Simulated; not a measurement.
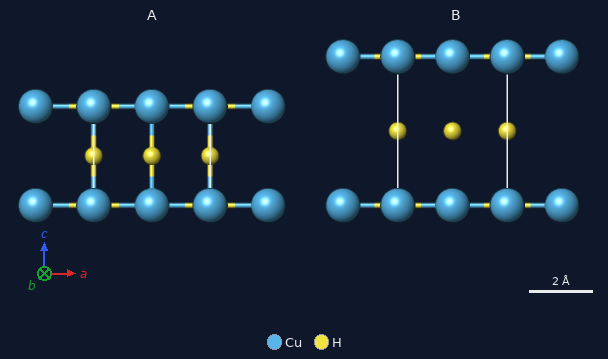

Two geometries of crystalline Cu2H3 (a generated structure, set up in P4/mmm) (coarse preliminary run), drawn at one scale. One is the start of a relaxation, the other its converged end. The picture is a ball-and-stick view of the cell of the calculation, seen along the b axis.

The calculation used an electronic-structure code, DFT PBE, scalar-relativistic, plane waves, PAW. (plane-wave cutoff 420 eV; k-point mesh 6 × 6 × 4; occupations gaussian; smearing width 0.1 eV; no spin polarisation; cell and atoms relaxed; force threshold 0.04 eV/Å; at most 70 steps)

**Which of the two is the end point?**

Structure A is the relaxed one. After 9 accepted moves (10 points after the start) the energy has fallen by 550 meV per atom. All forces vanish by symmetry, so only the cell relaxes. The pressure goes from −8.42 to 0.00 GPa. The SCF was repeated once at an unchanged geometry on a basis and grid sized afresh for the cell, which shifted the energy by 0.1 meV per atom at most. The atoms keep their places relative to the cell (all moves are under 0.005 Å). The volume changes by −24.9 %, with a = b 3.493 → 3.710 Å (+6.2 %), c 4.743 → 3.158 Å (−33.4 %). Among the contacts that change: Cu–H 2.371 → 1.579 Å, Cu–Cu 2.470 → 2.623 Å, Cu–H 1.746 → 1.855 Å. New near contacts form: Cu–H (2.37 → 1.58 Å). The space group stays P4/mmm (No. 123).

Timing: the PBE cell relaxation behind this (5 atoms in its input) took 32 s on one thread of Arm Neoverse V1, with a peak memory of 0.33 GiB. Launch command: `dft run input.yaml --threads 1 --pin off --max-ram 2048MiB --backend cpu --events-out ev --progress --plain --runs-dir out`. The host was shared, so the time is rough. The program was a development build.
